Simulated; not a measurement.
# Geometry relaxation, with input and output: NbN (part 1 of 3)

NbN (4 atoms in the cell), computed with DFT, PBE, PAW with the program's default frozen-core files, scalar-relativistic, no spin polarisation.

The structure was built on a prototype by a generator; it need not be a known phase. Its volume is 0.86 times that of the source entry. It belongs to a series of runs on one base structure; here: NiAs relaxed under pressure, PAW files. Figures and captions count atoms from 1; the log counts them from 0 in places.

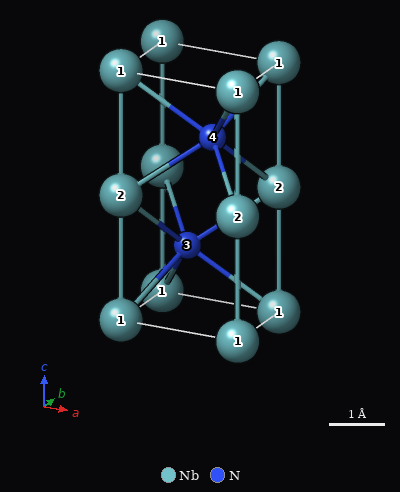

Figure 1. The structure as given in the input (ball-and-stick view of the cell of the calculation, seen slightly off an axis; atoms are numbered from 1 in the order of the input). Near neighbours in the crystal (not all of them lie inside the picture): Nb has 6 N at 2.10 Å and 2 Nb at 2.34 Å; N has 6 Nb at 2.10 Å.

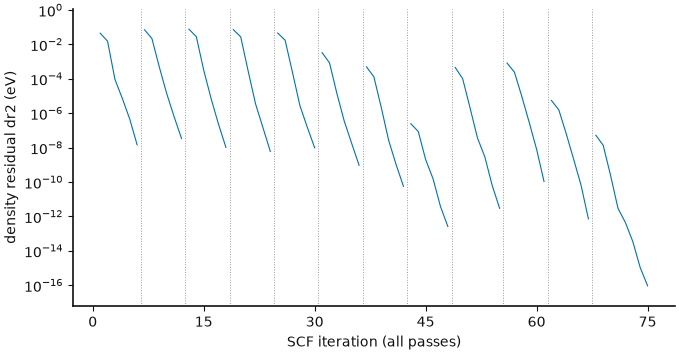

Figure 2. Convergence of the self-consistent field: density residual dr2 against the SCF iteration. The dotted lines part the SCF passes of the relaxation: geometry steps, rejected trials and re-solves on a re-selected basis. The 12 passes take 6 to 8 iterations each, 75 in all.

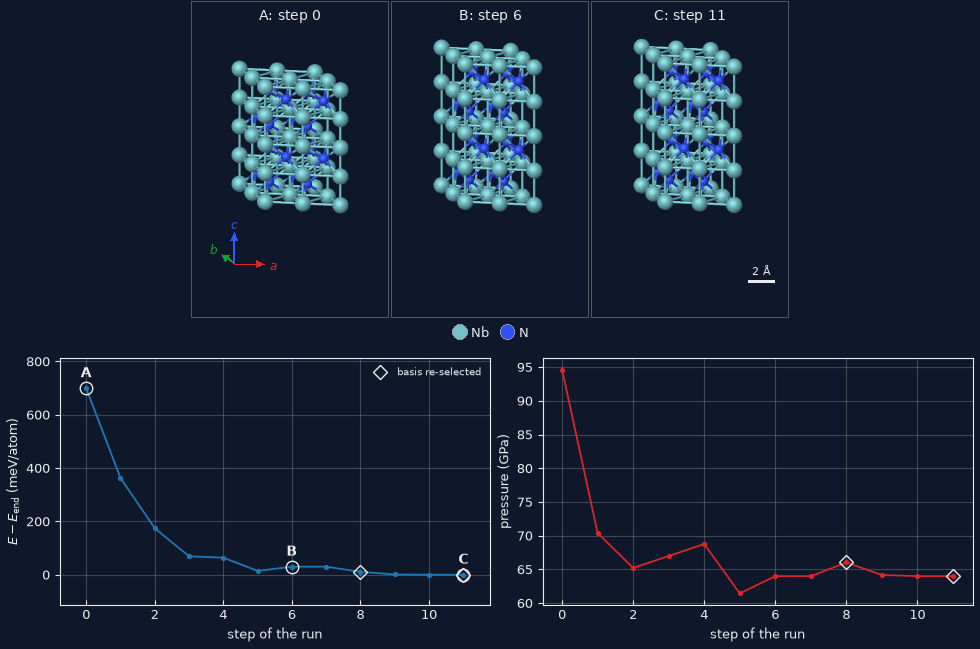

Figure 3. Frames of the relaxation (ball-and-stick view of the cell of the calculation, repeated 2 × 2 × 2, seen slightly off an axis) above the curves, on which the letters mark them (the first geometry is step 0 here and step 1 in the log).

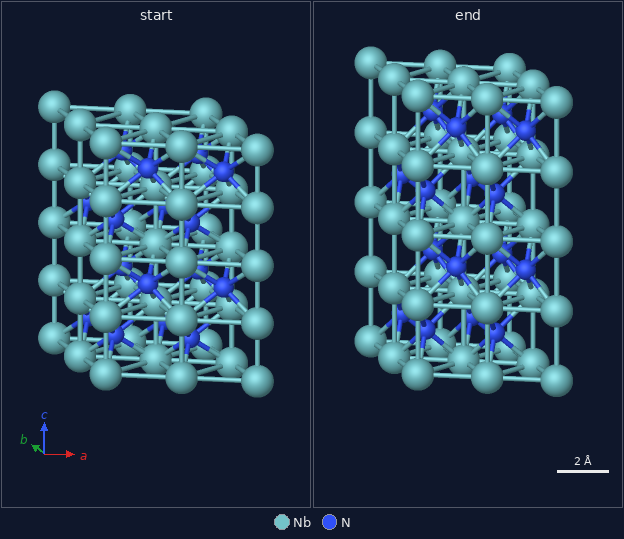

Figure 4. Before (left) and after (right) the relaxation, at one scale (ball-and-stick view of the cell of the calculation, repeated 2 × 2 × 2, seen slightly off an axis). Over 9 geometry steps the energy falls by 699 meV per atom. All forces vanish by symmetry, so only the cell relaxes. The pressure goes from 94.62 to 64.00 GPa. No atom moves by more than 0.005 Å relative to the cell. The volume changes by +0.9 %, with a = b 3.026 → 2.771 Å (−8.4 %), c 4.690 → 5.643 Å (+20.3 %). Among the contacts that change: Nb1–Nb2 2.345 → 2.822 Å, Nb1–Nb1 3.026 → 2.771 Å, Nb1–N3 2.104 → 2.133 Å. Among the angles that change: Nb1–N4–Nb2 67.7° → 82.8°, Nb1–N4–Nb1 92.0° → 81.0°, Nb1–N4–Nb2 130.9° → 136.0°. The space group stays P6_3/mmc (No. 194). The energy change given includes the shifts at the re-selections in mid-walk, which come without any move. A last SCF at the same geometry on a re-selected plane-wave basis shifts the energy by −0.1 meV per atom. (Atoms are counted from 1 in the order of the input.)

The input that produced these results follows, with the program's output.

## Input
```yaml
crystal:
  lattice:
    - [3.0255806698, 0.0, 0.0]
    - [-1.5127903349, 2.6202297213, 0.0]
    - [0.0, 0.0, 4.6896500382]
  atoms:
    - { symbol: Nb, position: [0.0, 0.0, 0.0] }
    - { symbol: Nb, position: [0.0, 0.0, 0.5] }
    - { symbol: "N", position: [0.3333333333, 0.6666666667, 0.25] }
    - { symbol: "N", position: [0.6666666667, 0.3333333333, 0.75] }
kpoints:
  mp_grid: { grid: [11, 11, 6] }
scf:
  occupations: { method: fermi_dirac, width: 0.08 }
hamiltonian:
  xc: pbe
  pseudopotentials: { kind: paw }
output:
  forces: true
  stress: true
  eigenvalues: true
relax:
  f_tol: 0.005
  max_steps: 40
  cell: { p_target: 64.0, stress_tol: 0.032 }
```

Launch command:
```bash
dft run input.yaml --threads 1 --pin off --max-ram 3584MiB --backend cpu --events-out ev --progress --plain --runs-dir out
```

## What the program printed
```
Engine: dft, aarch64-unknown-linux-gnu
Pseudopotentials: kind: paw
Pseudopotential: Nb, paw, valence charge 13, recommended cutoff 420 eV (normal), Nb.paw
Pseudopotential: N, paw, valence charge 5, recommended cutoff 420 eV (normal), N.paw
Functional definition: PBE
  parameter kappa = 0.804
  parameter beta = 0.06672455060314922
  exchange = pbe_x(kappa = kappa, mu = beta*pi^2/3)
  correlation = pbe_c(beta = beta)
Crystal: 4 atoms, lattice volume = 37.178 Å³
Basis set: ecut = 420 eV, 711 PW (Γ), exchange–correlation on 48×48×64 points (8 copies of the dense FFT grid, shifted against one another)
Bands: 22, of which v1, the nominal top of the filled ones, is band 18 counted from 1 (17 counted from 0)
Symmetry: 24 space group operations
Space group: P63/mmc (ITA 194), of the structure as read, at distance tolerance 3.3e-5 Å
k-points: 64 of 726
Non-local potential: Nb, projectors of the file, l = 0: 3, l = 1: 2, l = 2: 2, l = 3: 1
Non-local potential: N, projectors of the file, l = 0: 2, l = 1: 2, l = 2: 1
PAW form: soft (Blöchl's): semilocal exchange-correlation on the pseudo side does not see the compensation charge
PAW one-centre angular grid: Nb, 590 points (default); XC on 64 Gauss nodes
PAW one-centre angular grid: N, 110 points (default); XC on 64 Gauss nodes
Initial density: superposition of atomic densities (neutral atoms: chi_scale 0, normalization atom), corrected by the library's trained network
Initial wavefunctions: pseudopotential atomic-orbital guess
Functional: x = pbe(κ = 0.804, μ = 0.2195149727645171), c = pbe(β = 0.06672455060314922)
SCF iter   1: F=—  HF=-9872.650358 eV  |F-HF|=—  |Δ(HF+E_count)|=         —  Δρ=1.36e-2  dr2=4.48e-2  ethr=1.77e-3  ⟨swp⟩=5.7  Hψ=14282  notcnv=0  defer=29
automatic band count: the SCF goes on with 26 bands, as 22 were too few: the levels above may hold too much charge
preconditioner: auto → Kerker (q_TF=auto, 2.714 Å⁻¹)  [metal: Δε(μ)=0.018 eV  Ē_g=20.664 eV  σ=0.080 eV  W_gap=0.06  n_scr=10 (ndim 8)  ℏωp=34.4 eV  f_vac=0.000  D(μ)=2.07/eV (n_scr^D=22)]
SCF iter   2: F=—  HF=-9872.644622 eV  |F-HF|=—  |Δ(HF+E_count)|=   5.74e-3  Δρ=7.88e-3  dr2=1.54e-2  ethr=1.24e-4  ⟨swp⟩=1.0  Hψ=2176  notcnv=0  defer=34
SCF iter   3: F=—  HF=-9872.641852 eV  |F-HF|=—  |Δ(HF+E_count)|=   2.77e-3  Δρ=7.55e-4  dr2=9.26e-5  ethr=4.27e-5  ⟨swp⟩=2.2  Hψ=2067  notcnv=0  defer=34
SCF iter   4: F=—  HF=-9872.641842 eV  |F-HF|=—  |Δ(HF+E_count)|=   9.99e-6  Δρ=1.37e-4  dr2=7.14e-6  ethr=2.57e-7  ⟨swp⟩=2.1  Hψ=2348  notcnv=0  defer=34
SCF iter   5: F=—  HF=-9872.641841 eV  |F-HF|=—  |Δ(HF+E_count)|=   8.30e-7  Δρ=4.07e-5  dr2=4.54e-7  ethr=1.98e-8  ⟨swp⟩=2.5  Hψ=2472  notcnv=0  defer=34
SCF iter   6: F=-9872.641841 eV  HF=-9872.641841 eV  |F-HF|=4.23e-9  |Δ(HF+E_count)|=   4.78e-8  Δρ=6.97e-6  dr2=1.44e-8  ethr=2.78e-10  ⟨swp⟩=7.7  Hψ=6955  notcnv=0
SCF 1 converged in 6 iterations: F = -9872.641841 eV  dr2 = 1.44e-8
  greatest PAW one-centre occupation: 0.998 electrons in one spin orbital (limit 2), on the Nb atom at site 1 (counted from 0), in its partial waves of l = 0
relax step   1: F+E_penalty+E_count = -9872.64184120 eV  Δ(F+E_penalty+E_count) = +0.000e0 eV  max|allowed force component| = 1.573e-16 eV/Å  Δτ_max = 0.0000 Å  P = +94.619 GPa  Ω = 37.178 Å³  (6 SCF iters, dr2 threshold 1.00e-7 eV, accepted)
Crystal: 4 atoms, lattice volume = 38.335 Å³
Basis set: ecut = 420 eV, 713 PW (Γ), exchange–correlation on 48×48×64 points (8 copies of the dense FFT grid, shifted against one another)
Bands: 26, of which v1, the nominal top of the filled ones, is band 18 counted from 1 (17 counted from 0)
Initial density: handed on by an earlier stage of this run
Initial wavefunctions: those handed on with the density
iter 1 solved again at ethr=1.89e-4 eV; its pass at ethr=3.10e-3 eV (dr2=6.80e-2 eV) is discarded
SCF iter   1: F=—  HF=-9874.010883 eV  |F-HF|=—  |Δ(HF+E_count)|=         —  Δρ=1.36e-2  dr2=7.07e-2  ethr=1.89e-4  ⟨swp⟩=1.6  Hψ=8800  notcnv=0
preconditioner: auto → Kerker (q_TF=auto, 2.700 Å⁻¹)  [metal: Δε(μ)=0.013 eV  Ē_g=20.400 eV  σ=0.080 eV  W_gap=0.04  n_scr=10 (ndim 8)  ℏωp=33.9 eV  f_vac=0.000  D(μ)=2.44/eV (n_scr^D=22)]
SCF iter   2: F=—  HF=-9873.994572 eV  |F-HF|=—  |Δ(HF+E_count)|=   1.63e-2  Δρ=7.23e-3  dr2=2.17e-2  ethr=1.89e-4  ⟨swp⟩=1.0  Hψ=1664  notcnv=0
SCF iter   3: F=—  HF=-9873.986934 eV  |F-HF|=—  |Δ(HF+E_count)|=   7.64e-3  Δρ=1.15e-3  dr2=4.78e-4  ethr=6.02e-5  ⟨swp⟩=2.7  Hψ=2703  notcnv=0
SCF iter   4: F=—  HF=-9873.986850 eV  |F-HF|=—  |Δ(HF+E_count)|=   8.48e-5  Δρ=2.48e-4  dr2=1.37e-5  ethr=1.33e-6  ⟨swp⟩=2.8  Hψ=2662  notcnv=0
SCF iter   5: F=—  HF=-9873.986765 eV  |F-HF|=—  |Δ(HF+E_count)|=   8.47e-5  Δρ=4.58e-5  dr2=6.19e-7  ethr=3.80e-8  ⟨swp⟩=2.2  Hψ=2487  notcnv=0
SCF iter   6: F=-9873.986765 eV  HF=-9873.986765 eV  |F-HF|=2.11e-9  |Δ(HF+E_count)|=   3.05e-7  Δρ=9.64e-6  dr2=3.38e-8  ethr=1.11e-9  ⟨swp⟩=5.1  Hψ=6362  notcnv=0
SCF 2 converged in 6 iterations: F = -9873.986765 eV  dr2 = 3.38e-8
  greatest PAW one-centre occupation: 0.998 electrons in one spin orbital (limit 2), on the Nb atom at site 0 (counted from 0), in its partial waves of l = 0
relax step   2: F+E_penalty+E_count = -9873.98676513 eV  Δ(F+E_penalty+E_count) = -1.345e0 eV  max|allowed force component| = 2.961e-16 eV/Å  Δτ_max = 0.0000 Å  P = +70.401 GPa  Ω = 38.335 Å³  energy of the carried Pulay correction = -3.521e-3 eV  (6 SCF iters, dr2 threshold 4.00e-7 eV, accepted)
Crystal: 4 atoms, lattice volume = 38.213 Å³
Basis set: ecut = 420 eV, 725 PW (Γ), exchange–correlation on 48×48×64 points (8 copies of the dense FFT grid, shifted against one another)
iter 1 solved again at ethr=2.11e-4 eV; its pass at ethr=3.10e-3 eV (dr2=7.61e-2 eV) is discarded
SCF iter   1: F=—  HF=-9874.769306 eV  |F-HF|=—  |Δ(HF+E_count)|=         —  Δρ=1.37e-2  dr2=7.69e-2  ethr=2.11e-4  ⟨swp⟩=1.5  Hψ=9558  notcnv=0
preconditioner: auto → Kerker (q_TF=auto, 2.701 Å⁻¹)  [metal: Δε(μ)=0.070 eV  Ē_g=20.432 eV  σ=0.080 eV  W_gap=0.21  n_scr=10 (ndim 8)  ℏωp=34.0 eV  f_vac=0.000  D(μ)=2.08/eV (n_scr^D=22)]
SCF iter   2: F=—  HF=-9874.751144 eV  |F-HF|=—  |Δ(HF+E_count)|=   1.82e-2  Δρ=8.00e-3  dr2=2.80e-2  ethr=2.11e-4  ⟨swp⟩=1.0  Hψ=1664  notcnv=0
SCF iter   3: F=—  HF=-9874.741096 eV  |F-HF|=—  |Δ(HF+E_count)|=   1.00e-2  Δρ=1.14e-3  dr2=3.16e-4  ethr=7.78e-5  ⟨swp⟩=2.8  Hψ=2775  notcnv=0
SCF iter   4: F=—  HF=-9874.740811 eV  |F-HF|=—  |Δ(HF+E_count)|=   2.85e-4  Δρ=1.93e-4  dr2=7.00e-6  ethr=8.77e-7  ⟨swp⟩=2.5  Hψ=2809  notcnv=0
iter 5 did not close the SCF: its close was put off for the readings that it lacked (scf_convergence_deferred on its scf_iter line)
SCF iter   5: F=-9874.740814 eV  HF=-9874.740814 eV  |F-HF|=1.46e-7  |Δ(HF+E_count)|=   2.75e-6  Δρ=3.36e-5  dr2=2.27e-7  ethr=1.95e-8  ⟨swp⟩=2.2  Hψ=2262  notcnv=0
SCF iter   6: F=-9874.740814 eV  HF=-9874.740814 eV  |F-HF|=3.97e-9  |Δ(HF+E_count)|=   1.67e-7  Δρ=6.28e-6  dr2=1.03e-8  ethr=6.32e-10  ⟨swp⟩=2.4  Hψ=5698  notcnv=0
SCF 3 converged in 6 iterations: F = -9874.740814 eV  dr2 = 1.03e-8
relax step   3: F+E_penalty+E_count = -9874.74081434 eV  Δ(F+E_penalty+E_count) = -7.540e-1 eV  max|allowed force component| = 5.459e-16 eV/Å  Δτ_max = 0.0000 Å  P = +65.213 GPa  Ω = 38.213 Å³  energy of the carried Pulay correction = -3.163e-3 eV  (6 SCF iters, dr2 threshold 4.00e-7 eV, accepted)
Crystal: 4 atoms, lattice volume = 37.620 Å³
Basis set: ecut = 420 eV, 737 PW (Γ), exchange–correlation on 48×48×64 points (8 copies of the dense FFT grid, shifted against one another)
iter 1 solved again at ethr=2.00e-4 eV; its pass at ethr=3.10e-3 eV (dr2=7.20e-2 eV) is discarded
SCF iter   1: F=—  HF=-9875.190468 eV  |F-HF|=—  |Δ(HF+E_count)|=         —  Δρ=1.32e-2  dr2=7.24e-2  ethr=2.00e-4  ⟨swp⟩=1.4  Hψ=9789  notcnv=0
preconditioner: auto → Kerker (q_TF=auto, 2.708 Å⁻¹)  [metal: Δε(μ)=0.062 eV  Ē_g=20.532 eV  σ=0.080 eV  W_gap=0.19  n_scr=10 (ndim 8)  ℏωp=34.2 eV  f_vac=0.000  D(μ)=1.67/eV (n_scr^D=22)]
SCF iter   2: F=—  HF=-9875.172195 eV  |F-HF|=—  |Δ(HF+E_count)|=   1.83e-2  Δρ=7.75e-3  dr2=2.73e-2  ethr=2.00e-4  ⟨swp⟩=1.0  Hψ=1664  notcnv=0
SCF iter   3: F=—  HF=-9875.161701 eV  |F-HF|=—  |Δ(HF+E_count)|=   1.05e-2  Δρ=1.14e-3  dr2=2.89e-4  ethr=7.57e-5  ⟨swp⟩=2.7  Hψ=2858  notcnv=0
SCF iter   4: F=—  HF=-9875.161238 eV  |F-HF|=—  |Δ(HF+E_count)|=   4.63e-4  Δρ=1.38e-4  dr2=3.57e-6  ethr=8.04e-7  ⟨swp⟩=2.7  Hψ=2847  notcnv=0
iter 5 did not close the SCF: its close was put off for the readings that it lacked (scf_convergence_deferred on its scf_iter line)
SCF iter   5: F=-9875.161239 eV  HF=-9875.161239 eV  |F-HF|=3.38e-8  |Δ(HF+E_count)|=   1.26e-6  Δρ=2.72e-5  dr2=1.47e-7  ethr=9.91e-9  ⟨swp⟩=2.8  Hψ=2733  notcnv=0
SCF iter   6: F=-9875.161239 eV  HF=-9875.161239 eV  |F-HF|=4.18e-11  |Δ(HF+E_count)|=   5.11e-8  Δρ=4.54e-6  dr2=6.02e-9  ethr=4.07e-10  ⟨swp⟩=2.2  Hψ=5499  notcnv=0
SCF 4 converged in 6 iterations: F = -9875.161239 eV  dr2 = 6.02e-9
relax step   4: F+E_penalty+E_count = -9875.16123936 eV  Δ(F+E_penalty+E_count) = -4.204e-1 eV  max|allowed force component| = 4.441e-16 eV/Å  Δτ_max = 0.0000 Å  P = +66.984 GPa  Ω = 37.620 Å³  energy of the carried Pulay correction = -1.377e-3 eV  (6 SCF iters, dr2 threshold 4.00e-7 eV, accepted)
```

The run behind this (4 atoms in its input) needed 48 s of wall time on one thread of Arm Neoverse V1, with a peak memory of 0.36 GiB. The host was shared, and the program was a development build.
